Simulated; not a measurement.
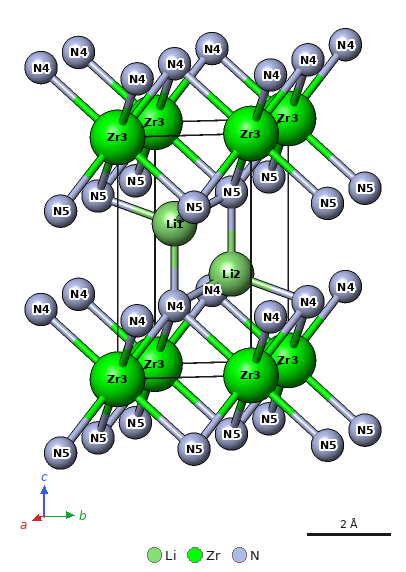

Solid Li2ZrN2 (a generated structure, set up in P-3m1) (coarse preliminary run), before the relaxation. The picture is a ball-and-stick view of the cell of the calculation, seen slightly off an axis.

Computed with DFT PBE, scalar-relativistic, plane waves, PAW.

Input file:
```yaml
crystal:
  lattice:
    - [3.33754771, 0.0, 0.0]
    - [-1.66877386, 2.8904011, 0.0]
    - [0.0, 0.0, 5.90189796]
  atoms:
    - { symbol: Li, position: [0.66666667, 0.33333333, 0.61677629] }
    - { symbol: Li, position: [0.33333333, 0.66666667, 0.38322371] }
    - { symbol: Zr, position: [0.0, 0.0, 0.0] }
    - { symbol: "N", position: [0.66666667, 0.33333333, 0.27851921] }
    - { symbol: "N", position: [0.33333333, 0.66666667, 0.72148079] }
basis:
  ecutwfc: 420
kpoints:
  mp_grid: { grid: [6, 6, 4] }
hamiltonian:
  xc: pbe
scf:
  occupations: { method: gaussian, width: 0.1 }
  lower_state_search: "off"
output:
  forces: true
  stress: true
  eigenvalues: true
relax:
  adjacent_minimum: "off"
  f_tol: 0.04
  max_steps: 70
  cell: { stress_tol: 0.4 }
```

Command:
```bash
dft run input.yaml --threads 1 --pin off --max-ram 2560MiB --backend cpu --events-out ev --progress --plain --runs-dir out
```

### Predict the outcome.

Over 6 accepted moves (7 points after the start) the energy falls by 452 meV per atom. The largest force component goes from 4.7 to 0.0029 eV/Å. The pressure goes from −16.79 to −0.24 GPa. At 1 point the geometry stayed and the basis and grid were re-selected for the new cell (energy shift of 1.3 meV per atom at most each time). The largest moves relative to the cell, 0.31 Å, are those of N4 and N5. N5 goes along +c. By element the largest moves are N 0.31 Å, Li 0.01 Å. Zr stays in place. The drawn cell changes as follows: a = b 3.338 → 3.288 Å (−1.5 %), c 5.902 → 5.473 Å (−7.3 %); the volume changes by −10.0 %. Near-neighbour distances that change, for instance: Zr3–N4 2.533 → 2.255 Å, Li1–N4 1.996 → 2.164 Å, Li1–Zr3 2.971 → 2.824 Å, Li1–Li2 2.369 → 2.296 Å. Among the angles between lasting bonds that change: N4–Zr3–N5 97.6° → 86.4°, N4–Zr3–N4 82.4° → 93.6°, N5–Li1–N5 111.1° → 103.8°. The space group stays P-3m1 (No. 164). The run took 29 s on 1 thread of Intel(R) Xeon(R) Processor @ 2.50GHz (Skylake/Cascade Lake) (shared host), peak memory 0.38 GiB.

The structure at the end:

```
Li Zr N
1.0
     3.28818    0.00000    0.00000
    -1.64409    2.84765    0.00000
     0.00000    0.00000    5.47262
Li Zr N
2 1 2
Cartesian
  1.6441 0.9492 3.3817
  0.0000 1.8984 2.0910
  0.0000 0.0000 5.4726
  1.6441 0.9492 1.2172
  0.0000 1.8984 4.2554
```

After the run, drawn alike:

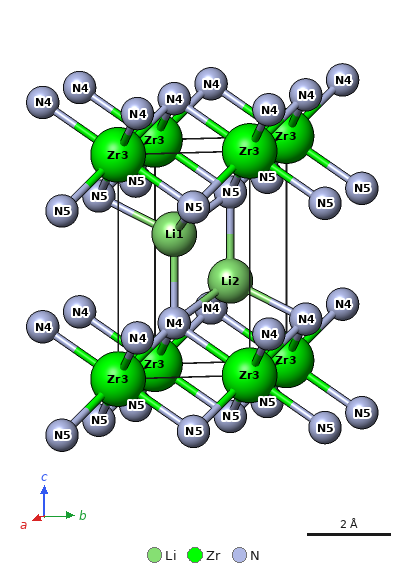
